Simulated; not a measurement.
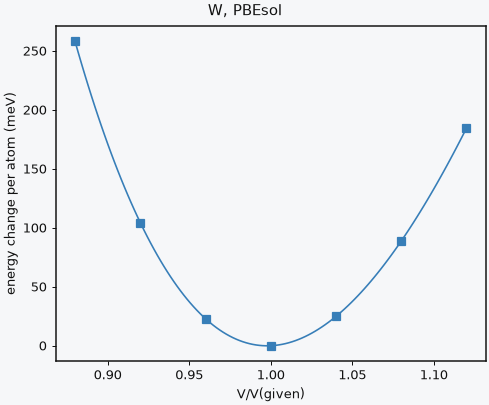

The figure shows the energy change per atom against V/V(given) for W, space group Fm-3m (No. 225).

The given structure:
```xyz
1
Lattice="0.0000 1.9997 1.9997 1.9997 0.0000 1.9997 1.9997 1.9997 0.0000" Properties=species:S:1:pos:R:3 pbc="T T T"
W     0.0000    0.0000    0.0000
```

Computed with an electronic-structure code: plane-wave DFT, scalar-relativistic PAW made under PBE with cores redone for the functional, no dispersion; the given relaxed cell is scaled uniformly, energy at zero smearing counts from the unscaled cell, pressure at the given Fermi-Dirac smearing is positive in compression. Level: PBEsol, no spin polarisation.

```csv
setting,value
wave cutoff,420 eV
smearing width,0.1 eV
k mesh,15×15×15
```

V(given) is 15.99 Å³/atom.

This calculation gives: equilibrium volume 15.96 Å³/atom and bulk modulus 301 GPa.

Now the level changes from PBEsol to LDA, each curve being scaled from that level's own relaxed cell. How do these quantities change?

The equilibrium volume falls from 15.96 to 15.65 Å³/atom (−1.9 %) and the bulk modulus rises from 301 to 314 GPa (+4.3 %).

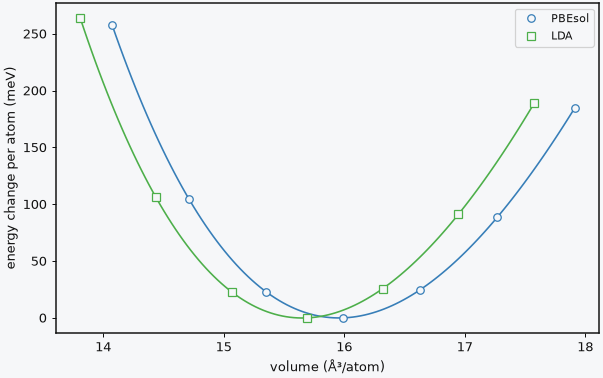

The two results together.

V0 and the bulk modulus come from third-order Birch–Murnaghan fits.

Run times: 14 timed runs behind this took 0.7 to 0.92 s of wall time each (median 0.81 s), on 2 threads (processor not recorded). The program was a development build.
